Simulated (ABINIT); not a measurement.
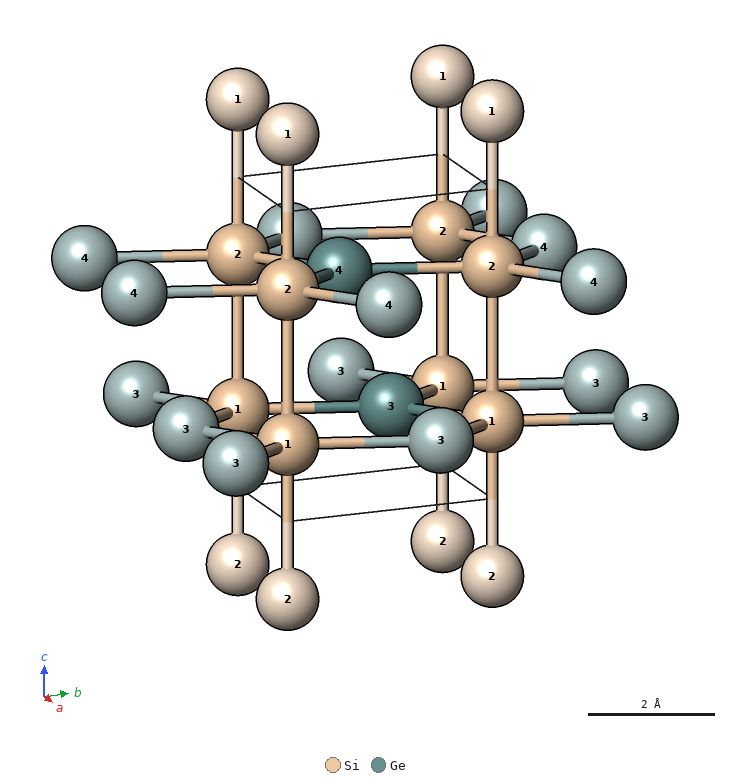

Figure 1. The structure as given in the input (ball-and-stick view of the cell of the calculation, seen slightly off an axis; neighbours outside the cell are drawn fainter; atoms are numbered from 1 in the order of the input). An atom can appear more than once, as a periodic image. Near neighbours in the periodic cell (some may lie outside the picture): Si has 3 Ge at 2.48 Å and 2 Si at 2.49 Å; Ge has 3 Si at 2.48 Å.

## Single-point calculation of GeSi

System: GeSi (4 atoms in the cell).
Method: Kohn-Sham DFT of a periodic cell, LDA, spin-orbit coupling, HGH LDA, no spin polarisation (ABINIT 10.8.3).

The structure was built on a prototype by a generator; it need not be a known phase.

### What the program printed
```
.Version 10.8.3 of ABINIT
 Symmetries : space group P6_3/m m c (#194); Bravais hP (primitive hexag.)
================================================================================
 Values of the parameters that define the memory need of the present run
     intxc =       0    ionmov =       0      iscf =       7    lmnmax =       9
     lnmax =       9     mgfft =      32  mpssoang =       5    mqgrid =    3001
     natom =       4  nloc_mem =       1    nspden =       1   nspinor =       2
    nsppol =       1      nsym =      24    n1xccc =       0    ntypat =       2
    occopt =       3   xclevel =       1
       mpw =        1356          nfft =       28800          nkpt =          15
================================================================================
================================================================================

--------------------------------------------------------------------------------
------------- Echo of variables that govern the present computation ------------
--------------------------------------------------------------------------------
 -outvars: echo values of preprocessed input variables --------
            acell      8.1145390741E+00  8.1145390741E+00  9.3981749356E+00 Bohr
              amu      2.80855000E+01  7.26100000E+01
             ecut      1.40000000E+01 Hartree
           enunit           1
              ixc           7
         kptrlatt        5    0    0      0    5    0      0    0    4
          kptrlen      3.75926997E+01
            natom           4
            nband          24
            ngfft          30      30      32
             nkpt          15
          nspinor           2
            nstep         100
             nsym          24
           ntypat           2
           occopt           3
           prtden           0
        prtebands           0
           prteig           0
            prtwf           0
            rprim      1.0000000000E+00  0.0000000000E+00  0.0000000000E+00
                      -5.0000000000E-01  8.6602540378E-01  0.0000000000E+00
                       0.0000000000E+00  0.0000000000E+00  1.0000000000E+00
          spgroup         194
           tolvrs      1.00000000E-10
           tsmear      1.83746611E-03 Hartree
            typat      1  1  2  2
           xangst      0.0000000000E+00  0.0000000000E+00  1.2433249992E+00
                       0.0000000000E+00  0.0000000000E+00  3.7299749975E+00
                      -7.9455500550E-17  2.4791588868E+00  1.2433249992E+00
                       2.1470145760E+00  1.2395794434E+00  3.7299749975E+00
            xcart      0.0000000000E+00  0.0000000000E+00  2.3495437339E+00
                       0.0000000000E+00  0.0000000000E+00  7.0486312017E+00
                      -1.5014913524E-16  4.6849313188E+00  2.3495437339E+00
                       4.0572695370E+00  2.3424656594E+00  7.0486312017E+00
             xred      0.0000000000E+00  0.0000000000E+00  2.5000000000E-01
                       0.0000000000E+00  0.0000000000E+00  7.5000000000E-01
                       3.3333333333E-01  6.6666666667E-01  2.5000000000E-01
                       6.6666666667E-01  3.3333333333E-01  7.5000000000E-01
            znucl       14.00000   32.00000

================================================================================

 chkinp: Checking input parameters for consistency.

================================================================================
== DATASET  1 ==================================================================

--- !DatasetInfo
iteration_state: {dtset: 1, }
dimensions: {natom: 4, nkpt: 15, mband: 24, nsppol: 1, nspinor: 2, nspden: 1, mpw: 1356, }
cutoff_energies: {ecut:  14.0, pawecutdg:  -1.0, }
electrons: {nelect:   1.60000000E+01, charge:   0.00000000E+00, occopt:   3.00000000E+00, tsmear:   1.83746611E-03, }
meta: {optdriver: 0, ionmov: 0, optcell: 0, iscf: 7, paral_kgb: 0, }
...

 Exchange-correlation functional for the present dataset will be:
  LDA: Perdew-Wang 92 LSD fit to Ceperley-Alder data - ixc=7
  J.P.Perdew and Y.Wang, PRB 45, 13244 (1992)

 Real(R)+Recip(G) space primitive vectors, cartesian coordinates (Bohr,Bohr^-1):
 R(1)=  8.1145391  0.0000000  0.0000000  G(1)=  0.1232356  0.0711501  0.0000000
 R(2)= -4.0572695  7.0273970  0.0000000  G(2)=  0.0000000  0.1423002  0.0000000
 R(3)=  0.0000000  0.0000000  9.3981749  G(3)=  0.0000000  0.0000000  0.1064036
 Unit cell volume ucvol=  5.3592235E+02 bohr^3
 Angles (23,13,12)=  9.00000000E+01  9.00000000E+01  1.20000000E+02 degrees

 getcut: wavevector=  0.0000  0.0000  0.0000  ngfft=  30  30  32
         ecut(hartree)=     14.000   => boxcut(ratio)=   2.02152

--- Pseudopotential description ------------------------------------------------
- pspini: atom type   1  psp file is ./Si.hgh
    3    1    1    0      2001   0.00000      pspcod,pspxc,lmax,lloc,mmax,r2well

 pspatm : COMMENT -
  the projectors are not normalized,
  so that the KB energies are not consistent with
  definition in PRB44, 8503 (1991).
  However, this does not influence the results obtained hereafter.

- pspini: atom type   2  psp file is ./Ge.hgh
    3    1    2    0      2001   0.00000      pspcod,pspxc,lmax,lloc,mmax,r2well

 pspatm : COMMENT -
  the projectors are not normalized,
  so that the KB energies are not consistent with
  definition in PRB44, 8503 (1991).
  However, this does not influence the results obtained hereafter.

   7.52698201E+01                                ecore*ucvol(ha*bohr**3)
--------------------------------------------------------------------------------

================================================================================

--- !BeginCycle
iteration_state: {dtset: 1, }
solver: {iscf: 7, nstep: 100, nline: 4, wfoptalg: 0, }
tolerances: {tolvrs: 1.00E-10, }
...

     iter   Etot(hartree)      deltaE(h)  residm     vres2
 ETOT  1  -15.809813318695    -1.581E+01 3.028E-02 9.343E+01
 ETOT  2  -15.856464100411    -4.665E-02 7.450E-04 3.844E+00
 ETOT  3  -15.858296594261    -1.832E-03 8.057E-04 6.171E-02
 ETOT  4  -15.858315861815    -1.927E-05 2.782E-04 1.591E-03
 ETOT  5  -15.858316255045    -3.932E-07 1.872E-04 6.221E-06
 ETOT  6  -15.858316256623    -1.578E-09 1.102E-04 7.408E-08
 ETOT  7  -15.858316256641    -1.839E-11 6.579E-05 4.741E-10
 ETOT  8  -15.858316256641    -5.507E-14 3.477E-05 2.237E-12

 At SCF step    8       vres2   =  2.24E-12 < tolvrs=  1.00E-10 =>converged.

 Cartesian components of stress tensor (hartree/bohr^3)
  sigma(1 1)=  1.78922694E-04  sigma(3 2)=  0.00000000E+00
  sigma(2 2)=  1.78922694E-04  sigma(3 1)=  0.00000000E+00
  sigma(3 3)=  1.09366144E-04  sigma(2 1)=  0.00000000E+00

--- !ResultsGS
iteration_state: {dtset: 1, }
comment   : Summary of ground state results
lattice_vectors:
- [  8.1145391,   0.0000000,   0.0000000, ]
- [ -4.0572695,   7.0273970,   0.0000000, ]
- [  0.0000000,   0.0000000,   9.3981749, ]
lattice_lengths: [   8.11454,    8.11454,    9.39817, ]
lattice_angles: [ 90.000,  90.000, 120.000, ] # degrees, (23, 13, 12)
lattice_volume:   5.3592235E+02
convergence: {deltae: -5.507E-14, res2:  2.237E-12, residm:  3.477E-05, diffor: null, }
etotal    :  -1.58583163E+01
entropy   :   0.00000000E+00
fermie    :   2.42510920E-01
cartesian_stress_tensor: # hartree/bohr^3
- [  1.78922694E-04,   0.00000000E+00,   0.00000000E+00, ]
- [  0.00000000E+00,   1.78922694E-04,   0.00000000E+00, ]
- [  0.00000000E+00,   0.00000000E+00,   1.09366144E-04, ]
pressure_GPa:  -4.5819E+00
xred      :
- [  0.0000E+00,   0.0000E+00,   2.5000E-01, Si]
- [  0.0000E+00,   0.0000E+00,   7.5000E-01, Si]
- [  3.3333E-01,   6.6667E-01,   2.5000E-01, Ge]
- [  6.6667E-01,   3.3333E-01,   7.5000E-01, Ge]
cartesian_forces: # hartree/bohr
- [ -0.00000000E+00,  -0.00000000E+00,  -0.00000000E+00, ]
- [ -0.00000000E+00,  -0.00000000E+00,  -0.00000000E+00, ]
- [ -0.00000000E+00,  -0.00000000E+00,  -0.00000000E+00, ]
- [ -0.00000000E+00,  -0.00000000E+00,  -0.00000000E+00, ]
force_length_stats: {min:   0.00000000E+00, max:   0.00000000E+00, mean:   0.00000000E+00, }
...

 Integrated electronic density in atomic spheres:
 ------------------------------------------------
 Atom  Sphere_radius  Integrated_density
    1        2.00000          1.72034438
    2        2.00000          1.72034438
    3        2.00000          1.64546556
    4        2.00000          1.64546556
================================================================================

 ----iterations are completed or convergence reached----

 Mean square residual over all n,k,spin=   34.282E-08; max=  34.772E-06
 reduced coordinates (array xred) for    4 atoms
       0.000000000000      0.000000000000      0.250000000000
       0.000000000000      0.000000000000      0.750000000000
       0.333333333333      0.666666666667      0.250000000000
       0.666666666667      0.333333333333      0.750000000000
 rms dE/dt=  0.0000E+00; max dE/dt=  0.0000E+00; dE/dt below (all hartree)
    1       0.000000000000      0.000000000000      0.000000000000
    2       0.000000000000      0.000000000000      0.000000000000
    3       0.000000000000      0.000000000000      0.000000000000
    4       0.000000000000      0.000000000000      0.000000000000

 cartesian coordinates (angstrom) at end:
    1      0.00000000000000     0.00000000000000     1.24332499915634
    2      0.00000000000000     0.00000000000000     3.72997499746901
    3     -0.00000000000000     2.47915888684834     1.24332499915634
    4      2.14701457602862     1.23957944342417     3.72997499746901

 cartesian forces (hartree/bohr) at end:
    1     -0.00000000000000    -0.00000000000000    -0.00000000000000
    2     -0.00000000000000    -0.00000000000000    -0.00000000000000
    3     -0.00000000000000    -0.00000000000000    -0.00000000000000
    4     -0.00000000000000    -0.00000000000000    -0.00000000000000
 frms,max,avg= 0.0000000E+00 0.0000000E+00   0.000E+00  0.000E+00  0.000E+00 h/b

 cartesian forces (eV/Angstrom) at end:
    1     -0.00000000000000    -0.00000000000000    -0.00000000000000
    2     -0.00000000000000    -0.00000000000000    -0.00000000000000
    3     -0.00000000000000    -0.00000000000000    -0.00000000000000
    4     -0.00000000000000    -0.00000000000000    -0.00000000000000
 frms,max,avg= 0.0000000E+00 0.0000000E+00   0.000E+00  0.000E+00  0.000E+00 e/A
 length scales=  8.114539074052  8.114539074052  9.398174935600 bohr
              =  4.294029152057  4.294029152057  4.973299996625 angstroms
 Fermi (or HOMO) energy (eV) =   6.59906   Average Vxc (eV)=  -9.34234
 Eigenvalues (   eV  ) for nkpt=  15  k points:
 kpt#   1, nband= 24, wtk=  0.01000, kpt=  0.0000  0.0000  0.0000 (reduced coord)
  -6.32216   -6.32216   -2.22304   -2.22304    0.84901    0.84901    2.65328    2.65328
   3.57324    3.57324    3.62643    3.62643    4.85913    4.85913    4.99322    4.99322
   5.87815    5.87815    8.29740    8.29740    9.09867    9.09867    9.10578    9.10578
 prteigrs : prtvol=0 or 1, do not print more k-points.

--- !EnergyTerms
iteration_state     : {dtset: 1, }
comment             : Components of total free energy in Hartree
kinetic             :  6.08898195139615E+00
hartree             :  7.19179448949652E-01
xc                  : -4.67321511274549E+00
Ewald energy        : -1.73101735023397E+01
psp_core            :  1.40449116011240E-01
local_psp           : -3.15327915629154E+00
non_local_psp       :  2.33050906515629E+00
internal            : -1.58575481898634E+01
'-kT*entropy'       : -7.68066778050153E-04
total_energy        : -1.58583162566415E+01
total_energy_eV     : -4.31526768870390E+02
band_energy         :  6.09858975363398E-01
...

 Cartesian components of stress tensor (hartree/bohr^3)
  sigma(1 1)=  1.78922694E-04  sigma(3 2)=  0.00000000E+00
  sigma(2 2)=  1.78922694E-04  sigma(3 1)=  0.00000000E+00
  sigma(3 3)=  1.09366144E-04  sigma(2 1)=  0.00000000E+00

-Cartesian components of stress tensor (GPa)         [Pressure= -4.5819E+00 GPa]
- sigma(1 1)=  5.26408741E+00  sigma(3 2)=  0.00000000E+00
- sigma(2 2)=  5.26408741E+00  sigma(3 1)=  0.00000000E+00
- sigma(3 3)=  3.21766305E+00  sigma(2 1)=  0.00000000E+00

== END DATASET(S) ==============================================================
================================================================================

 -outvars: echo values of variables after computation  --------
            acell      8.1145390741E+00  8.1145390741E+00  9.3981749356E+00 Bohr
           etotal     -1.5858316257E+01
            fcart     -0.0000000000E+00 -0.0000000000E+00 -0.0000000000E+00
                      -0.0000000000E+00 -0.0000000000E+00 -0.0000000000E+00
                      -0.0000000000E+00 -0.0000000000E+00 -0.0000000000E+00
                      -0.0000000000E+00 -0.0000000000E+00 -0.0000000000E+00
            rprim      1.0000000000E+00  0.0000000000E+00  0.0000000000E+00
                      -5.0000000000E-01  8.6602540378E-01  0.0000000000E+00
                       0.0000000000E+00  0.0000000000E+00  1.0000000000E+00
           strten      1.7892269428E-04  1.7892269428E-04  1.0936614400E-04
                       0.0000000000E+00  0.0000000000E+00  0.0000000000E+00
           xangst      0.0000000000E+00  0.0000000000E+00  1.2433249992E+00
                       0.0000000000E+00  0.0000000000E+00  3.7299749975E+00
                      -7.9455500550E-17  2.4791588868E+00  1.2433249992E+00
                       2.1470145760E+00  1.2395794434E+00  3.7299749975E+00
             xred      0.0000000000E+00  0.0000000000E+00  2.5000000000E-01
                       0.0000000000E+00  0.0000000000E+00  7.5000000000E-01
                       3.3333333333E-01  6.6666666667E-01  2.5000000000E-01
                       6.6666666667E-01  3.3333333333E-01  7.5000000000E-01
 Calculation completed.
```

The run was set up as follows.

### Input file
```
# Pseudopotentials
pp_dirpath "./"
pseudos "Si.hgh, Ge.hgh"

# Structure
acell 8.1145406709 8.1145374774 9.3981749356
rprim
     1.0000000000     0.0000000000     0.0000000000
    -0.4999990324     0.8660259624     0.0000000000
     0.0000000000     0.0000000000     1.0000000000
ntypat 2
znucl 14 32
natom 4
typat 1 1 2 2
xred
     0.0000000000     0.0000000000     0.2500000000
     0.0000000000     0.0000000000     0.7500000000
     0.3333300000     0.6666700000     0.2500000000
     0.6666700000     0.3333300000     0.7500000000

# Plane-wave basis
ecut 380.959407 eV

# k points
kptopt 1
ngkpt 5 5 4
nshiftk 1
shiftk 0.0 0.0 0.0

# Exchange and correlation
ixc 7

# Bands and occupations
nband 24
occopt 3
tsmear 0.05 eV

# Spin
nspinor 2
nspden 1
so_psp 2*1

# SCF cycle
nstep 100
tolvrs 1.0e-10

# Output
iomode 3
prtwf 0
prtden 0
prteig 0
prtebands 0
enunit 1
```

Command:
```bash
abinit run.abi > log 2>&1
```

### Results in brief

- outcome: converged
- space group (tolerance 0.01 Å): P6₃/mmc (194)
- electrons treated: 16
- free energy: −431.5268 eV
- Fermi energy: 6.599 eV
- gap on the k-point mesh: none (metallic)
- pressure: −4.58 GPa
- largest force (length of the vector): under 0.001 eV/Å
- hardware: 1 thread of AMD EPYC (Zen 3), 32 GiB of memory available, shared host
- wall time: 37 s
- peak memory: 0.07 GiB

### Remarks

Further notes kept with the run: Cannot find the inverse of symmetry operation 5 Input symmetries do not form a group; Will try to obtain group closure by using a tripled tolsym; Succeeded to obtain group closure by using a tripled tolsym; Suppress warning about finding symmetrically equivalent atoms, as mentioned already three times.
